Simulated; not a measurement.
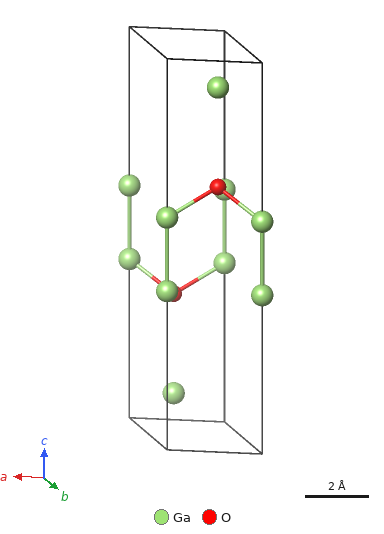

We look at a ball-and-stick model of the crystal from a general direction. Atoms at the boundary of the conventional unit cell (the box) are drawn once for each face, edge or corner they touch.

Ga$_{2}$O, space group P-3m1 (No. 164), a = 3.06 Å, b = 3.06 Å, c = 13.40 Å, α = 90.00°, β = 90.00°, γ = 120.00°.

Results below were computed with DFT PBE, scalar-relativistic, plane waves, PAW; the settings were 420 eV cutoff, 12×12×4 k-mesh, Fermi-Dirac smearing of 0.15 eV, no spin polarisation.

### Classify it as metallic or gapped, with the value.

No gap: in this calculation bands cross the Fermi level.

### What is the pressure at this volume?

The computed pressure is 0.0 GPa, close to zero.

Origin of the cell: a structure type filled with these elements by a generator (whether the compound takes this form wasn't checked). Earlier steps of the study may have refined or changed the cell and positions. A calculation with the program used it as input.

Time and hardware: the run behind this (6 atoms in its input, 2 SCF iterations) took 4.8 s on 2 threads of Intel Xeon 6975P-C (Granite Rapids), with a peak memory of 0.55 GiB. The host was shared, and the program was a development build.
